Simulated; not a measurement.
## What a change does: single-point calculation on AlN

System: AlN (P1, 8 atoms in the cell, total charge +1).
Method of run 1: DFT with r2SCAN, PAW plane waves, spin-polarised.

The structure is a deliberately distorted cell. Text and figures count atoms from 1; the logs count them from 0 in places.

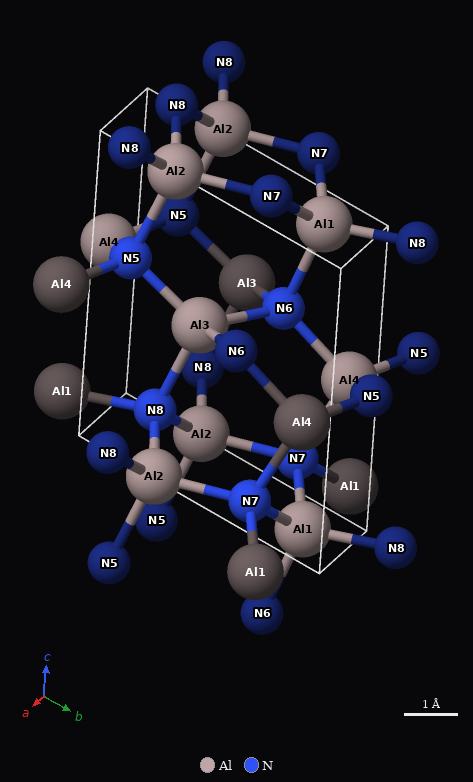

The structure as given in the input (ball-and-stick view of the cell of the calculation, set on other vectors, seen slightly off an axis; neighbours outside the cell are drawn fainter; atoms are numbered from 1 in the order of the input).

## Input file, run 1
```yaml
crystal:
  lattice:
    - [4.599039, 2.566289, 0.060482]
    - [-1.570636, 2.631455, 0.018634]
    - [1.548368, 2.653733, 5.057596]
  atoms:
    - { symbol: Al, position: [0.168878, 0.476877, 0.993058] }
    - { symbol: Al, position: [0.69562, 0.005027, 0.991658] }
    - { symbol: Al, position: [0.104631, 0.746858, 0.484415] }
    - { symbol: Al, position: [0.567763, 0.252709, 0.500728] }
    - { symbol: "N", position: [0.489008, 0.79988, 0.387346] }
    - { symbol: "N", position: [0.959197, 0.314986, 0.382217], spin: 0.3 }
    - { symbol: "N", position: [0.403515, 0.067219, 0.886825] }
    - { symbol: "N", position: [0.903177, 0.557261, 0.876016] }
kpoints:
  mp_grid: { grid: [4, 6, 4], shift: [0.5, 0.0, 0.5] }
magnetization:
  spin_polarized: true
scf:
  occupations: { method: fermi_dirac, width: 0.0406 }
hamiltonian:
  pseudopotentials: { kind: paw }
  xc: r2scan
basis:
  ecutwfc: 500
total_charge: 1.0
output:
  forces: true
  stress: true
  eigenvalues: true
```

Launched with:
```bash
dft run input.yaml --threads 1 --pin off --max-ram 2560MiB --backend cpu --events-out ev --progress --plain --runs-dir out
```

Hardware: 1 thread of Arm Neoverse V1, 24 GiB of memory available, shared host.

## Output, shortened to warnings, some set-up lines, iterations and results (run 1)
```
Basis set: ecut = 500 eV, 2063 PW (Γ), exchange–correlation on 160×96×180 points (64 copies of the dense FFT grid, shifted against one another)
Symmetry: 1 space group operations
k-points: 48 of 96 (time reversal used)
Initial density: superposition of atomic densities (chi_scale 0.1, normalization cell, long waves kept (reshape's long-wave potential 0.01 eV rms))
[...]
SCF iter   1: F=—  HF=-3726.565362 eV  |F-HF|=—  |Δ(HF+E_count)|=         —  Δρ=8.34e-2 (↑8.34e-2 ↓8.11e-2)  dr2=2.59e1  dr2_τ=6.53e-1  dr2_m=1.42e-2  M=0.392 μB ∫|m|=0.406 …
SCF iter   2: F=—  HF=-3721.597640 eV  |F-HF|=—  |Δ(HF+E_count)|=    4.97e0  Δρ=4.89e-2 (↑4.89e-2 ↓4.52e-2)  dr2=9.02e0  dr2_τ=5.80e-2  dr2_m=9.66e-3  M=0.518 μB ∫|m|=0.538 …
SCF iter   3: F=—  HF=-3719.629599 eV  |F-HF|=—  |Δ(HF+E_count)|=    1.97e0  Δρ=1.99e-2 (↑1.99e-2 ↓1.95e-2)  dr2=8.13e-1  dr2_τ=5.72e-2  dr2_m=1.87e-3  M=0.541 μB ∫|m|=0.574 …
SCF iter   4: F=—  HF=-3719.935379 eV  |F-HF|=—  |Δ(HF+E_count)|=   3.06e-1  Δρ=1.36e-2 (↑1.33e-2 ↓1.36e-2)  dr2=3.29e-1  dr2_τ=5.25e-3  dr2_m=1.42e-3  M=0.567 μB ∫|m|=0.603 …
SCF iter   5: F=—  HF=-3719.994448 eV  |F-HF|=—  |Δ(HF+E_count)|=   5.91e-2  Δρ=6.69e-3 (↑6.06e-3 ↓6.69e-3)  dr2=7.33e-2  dr2_τ=1.39e-3  dr2_m=8.33e-4  M=0.666 μB ∫|m|=0.706 …
[... 9 lines ...]
SCF iter  15: F=—  HF=-3720.016501 eV  |F-HF|=—  |Δ(HF+E_count)|=   2.36e-7  Δρ=1.03e-5 (↑9.68e-6 ↓1.03e-5)  dr2=2.13e-7  dr2_τ=2.90e-9  dr2_m=7.76e-9  M=0.838 μB ∫|m|=0.907 …
SCF iter  16: F=—  HF=-3720.016501 eV  |F-HF|=—  |Δ(HF+E_count)|=   8.45e-8  Δρ=4.93e-6 (↑4.92e-6 ↓4.93e-6)  dr2=6.00e-8  dr2_τ=6.83e-10  dr2_m=1.17e-9  M=0.838 μB ∫|m|=0.907 …
SCF iter  17: F=—  HF=-3720.016501 eV  |F-HF|=—  |Δ(HF+E_count)|=   2.54e-9  Δρ=3.60e-6 (↑3.19e-6 ↓3.60e-6)  dr2=2.34e-8  dr2_τ=3.66e-10  dr2_m=8.86e-10  M=0.838 μB …
SCF iter  18: F=-3720.016501 eV  HF=-3720.016501 eV  |F-HF|=1.42e-9  |Δ(HF+E_count)|=   6.08e-9  Δρ=1.55e-6 (↑1.32e-6 ↓1.55e-6)  dr2=4.31e-9  dr2_τ=6.65e-11  dr2_m=2.55e-10  …
SCF 1 converged in 18 iterations: F = -3720.016501 eV  dr2 = 4.31e-9
this state was not tested for a lower state beside it, because the mixer in use, unlike msr1, does not test its closes by its own steps (another_mixer; see scf.mixing.algorithm and scf.lower_state_search)
SCF converged after 18 iterations
Magnetization: 0.8375 μB (15.9188 up, 15.0812 down)
Absolute magnetization: 0.9077 μB (∫|ρ↑−ρ↓|, with the PAW one-centre terms)
Spin contamination: 0.0105 ħ² per cell (⟨S²⟩ above its minimum at these occupations)
Per-site moments (μB) at R_I (Å): [(0.002858479747844698, 0.747452608449532), (0.0005505884371233003, 0.7313212592621238), (0.002046861993410129, 0.7522418260920715), (0.0014193572988492748, 0.7323939432346233), (0.0592753185775597, 0.7323939432346233), (0.2665280132493181, 0.7568394590451087), …
Free energy (F): -3720.016501 eV
Harris-Foulkes:  -3720.016501 eV  (|F-HF|=1.42e-9)
Internal energy: -3720.000484 eV  (E = F + TS)
E sigma→0 (E₀):  -3720.008493 eV
Entropy (-TS):   -0.016017 eV (-2.002 meV/atom)
Fermi energy:    6.624123 eV
--- Per-component energies (eV) ---
  E_band       = 42.876733
  E_kinetic    = 629.583991
  E_local      = -882.068757  (includes V_loc(G=0)·N_el)
  E_nonlocal   = 217.445983
  E_hartree    = 304.587184
  E_xc         = -385.611419
  E_vxc        = -462.997809  (∫ρ·V_xc dr)
  E_paw        = -2409.224687  (= ΣΔE_a)
  E_vpaw       = -93.325021  (= ΣTr[D̂ρ^β])
  E_aug_tail   = 0.000075  (compensation charges beyond the density's cutoff)
  E_vtau       = 25.063953  (kinetic-family band-sum trace: ∫τ·v_τ [+ j·A + Jᵃ·Aᵃ] dr)
  E_ewald      = -1194.354164
  E_core_change = -0.358691  (= ΣΔE_core)
  E_smearing   = -0.016017  (= −TS)
  E_closure    = 0.000000  (closes the sum)
  E_deformation_potential = 17.728915  (in the stress; not in F)
  Σ components = -3720.016501   (vs F -3720.016501, Δ=0.00e0)
--- Forces (eV/Å), atoms counted from 1 ---
  atom   1  Al     0.06067935     1.51823422     0.71379388
  atom   2  Al    -0.78646975    -1.85659173     0.92541517
  atom   3  Al    -1.55900818    -0.08561823     0.75897821
  atom   4  Al     1.39347044     0.35321567     0.93654107
  atom   5  N     -1.41636958    -0.37734111    -1.51807776
  atom   6  N      1.98752913     0.29729581    -0.58892396
  atom   7  N      0.53791202    -0.99136431    -0.03036354
  atom   8  N     -0.21779817     1.14229983    -1.19749459
  max |Σ_I F_I| component: 1.32e-4 eV/Å
--- Stress (GPa, compression-positive) ---
       28.169523       1.660281      -1.146752
        1.660223      31.919153      -0.601271
       -1.146871      -0.601070       7.974717
  P = ⅓ Tr σ = 22.6878 GPa (226.878 kbar)
```

For run 2 the input was changed thus:
```diff
-  xc: r2scan
+  xc: revpbe
+  write_density: true
+  write_potential: true
+  elf: true
+  volumetric_format: npy
```

How does run 2 compare with run 1?

The total energies belong to different methods, so their difference says nothing on which is more stable or more accurate. The net moment of the cell goes from 0.84 to 0.24 μB. The pressure goes from 22.69 to 29.96 GPa. The functional changes from r2SCAN to revPBE. The SCF takes 20 iterations against 18.

## Output, shortened to warnings, some set-up lines, iterations and results (run 2)
```
Basis set: ecut = 500 eV, 2063 PW (Γ), exchange–correlation on 80×48×90 points (8 copies of the dense FFT grid, shifted against one another)
Symmetry: 1 space group operations
k-points: 48 of 96 (time reversal used)
Initial density: superposition of atomic densities (chi_scale 0.1, normalization cell, long waves kept (reshape's long-wave potential 0.01 eV rms))
[...]
SCF iter   1: F=—  HF=-3724.073140 eV  |F-HF|=—  |Δ(HF+E_count)|=         —  Δρ=8.66e-2 (↑8.66e-2 ↓8.57e-2)  dr2=2.80e1  dr2_m=9.21e-3  M=0.317 μB ∫|m|=0.331 μB  β_m=0.30  …
SCF iter   2: F=—  HF=-3718.335002 eV  |F-HF|=—  |Δ(HF+E_count)|=    5.74e0  Δρ=4.65e-2 (↑4.65e-2 ↓4.57e-2)  dr2=8.68e0  dr2_m=5.50e-3  M=0.318 μB ∫|m|=0.330 μB  β_m=0.30  …
SCF iter   3: F=—  HF=-3715.943779 eV  |F-HF|=—  |Δ(HF+E_count)|=    2.39e0  Δρ=2.00e-2 (↑2.00e-2 ↓1.96e-2)  dr2=7.95e-1  dr2_m=3.11e-3  M=0.306 μB ∫|m|=0.319 μB  β_m=0.30  …
SCF iter   4: F=—  HF=-3715.882934 eV  |F-HF|=—  |Δ(HF+E_count)|=   6.08e-2  Δρ=1.33e-2 (↑1.33e-2 ↓1.33e-2)  dr2=3.18e-1  dr2_m=2.84e-3  M=0.282 μB ∫|m|=0.297 μB  β_m=0.48  …
SCF iter   5: F=—  HF=-3715.892599 eV  |F-HF|=—  |Δ(HF+E_count)|=   9.67e-3  Δρ=4.32e-3 (↑3.94e-3 ↓4.32e-3)  dr2=4.11e-2  dr2_m=9.74e-4  M=0.274 μB ∫|m|=0.290 μB  β_m=0.49  …
[... 11 lines ...]
SCF iter  17: F=—  HF=-3715.910073 eV  |F-HF|=—  |Δ(HF+E_count)|=   4.06e-7  Δρ=5.96e-6 (↑4.16e-6 ↓5.96e-6)  dr2=7.55e-8  dr2_m=6.71e-9  M=0.245 μB ∫|m|=0.258 μB  β_m=0.96  …
SCF iter  18: F=—  HF=-3715.910073 eV  |F-HF|=—  |Δ(HF+E_count)|=   2.47e-8  Δρ=2.54e-6 (↑2.23e-6 ↓2.54e-6)  dr2=1.86e-8  dr2_m=1.12e-9  M=0.244 μB ∫|m|=0.257 μB  β_m=0.88  …
SCF iter  19: F=—  HF=-3715.910073 eV  |F-HF|=—  |Δ(HF+E_count)|=   2.27e-9  Δρ=9.29e-7 (↑8.98e-7 ↓9.29e-7)  dr2=2.90e-9  dr2_m=1.94e-10  M=0.243 μB ∫|m|=0.257 μB  β_m=0.94  …
SCF iter  20: F=-3715.910073 eV  HF=-3715.910073 eV  |F-HF|=6.79e-10  |Δ(HF+E_count)|=  7.96e-10  Δρ=5.29e-7 (↑4.47e-7 ↓5.29e-7)  dr2=1.13e-9  dr2_m=2.89e-11  M=0.243 μB …
SCF 1 converged in 20 iterations: F = -3715.910073 eV  dr2 = 1.13e-9
SCF converged after 20 iterations
Magnetization: 0.2433 μB (15.6216 up, 15.3784 down)
Absolute magnetization: 0.2573 μB (∫|ρ↑−ρ↓|, with the PAW one-centre terms)
Spin contamination: 0.0059 ħ² per cell (⟨S²⟩ above its minimum at these occupations)
Per-site moments (μB) at R_I (Å): [(0.0009788589130019256, 0.747452608449532), (0.00029317751323121733, 0.7313212592621238), (0.0013192458658419556, 0.7522418260920715), (0.0006442049232417793, 0.7323939432346233), (0.014606935563549292, 0.7323939432346233), (0.09208344525708789, …
Free energy (F): -3715.910073 eV
Harris-Foulkes:  -3715.910073 eV  (|F-HF|=6.79e-10)
Internal energy: -3715.887568 eV  (E = F + TS)
E sigma→0 (E₀):  -3715.898821 eV
Entropy (-TS):   -0.022505 eV (-2.813 meV/atom)
Fermi energy:    6.950856 eV
--- Per-component energies (eV) ---
  E_band       = 61.059567
  E_kinetic    = 625.976053
  E_local      = -877.924826  (includes V_loc(G=0)·N_el)
  E_nonlocal   = 219.263640
  E_hartree    = 301.785214
  E_xc         = -398.944984
  E_vxc        = -419.650122  (∫ρ·V_xc dr)
  E_paw        = -2391.575736  (= ΣΔE_a)
  E_vpaw       = -90.175639  (= ΣTr[D̂ρ^β])
  E_aug_tail   = 0.000079  (compensation charges beyond the density's cutoff)
  E_ewald      = -1194.354164
  E_core_change = -0.112844  (= ΣΔE_core)
  E_smearing   = -0.022505  (= −TS)
  E_closure    = -0.000000  (closes the sum)
  E_deformation_potential = 17.728915  (in the stress; not in F)
  Σ components = -3715.910073   (vs F -3715.910073, Δ=0.00e0)
--- Forces (eV/Å), atoms counted from 1 ---
  atom   1  Al     0.06613106     1.53949386     0.85271360
  atom   2  Al    -0.79386938    -1.88722328     0.86013754
  atom   3  Al    -1.68771018    -0.09441335     0.64520407
  atom   4  Al     1.43394854     0.38767191     1.10102521
  atom   5  N     -1.35335786    -0.33217314    -1.57048387
  atom   6  N      1.98637700     0.20454677    -0.60030969
  atom   7  N      0.60583628    -0.97321771    -0.09197061
  atom   8  N     -0.25735256     1.15531491    -1.19632043
  max |Σ_I F_I| component: 4.18e-6 eV/Å
--- Stress (GPa, compression-positive) ---
       35.754070       1.829451      -1.250610
        1.829513      39.038559      -0.809403
       -1.250604      -0.809307      15.090717
  P = ⅓ Tr σ = 29.9611 GPa (299.611 kbar)
```

## The two runs side by side

| quantity | run 1 | run 2 |
| --- | --- | --- |
| outcome | converged | converged |
| free energy per atom (eV) | −465.0021 | −464.4888 |
| energy per atom, smearing taken to zero (eV) | −465.0011 | −464.4874 |
| net moment of the cell (μB) | 0.84 | 0.24 |
| absolute moment of the cell (μB) | 0.91 | 0.26 |
| pressure (GPa) | 22.69 | 29.96 |
| largest force (eV/Å) | 2.219 | 2.221 |
| SCF iterations | 18 | 20 |
| irreducible k-points | 48 | 48 |
| plane waves at Γ | 2063 | 2063 |
| wall time (shared host) | 1.7 min | 83 s |

For run 1: Warnings: no lower state was ruled out.
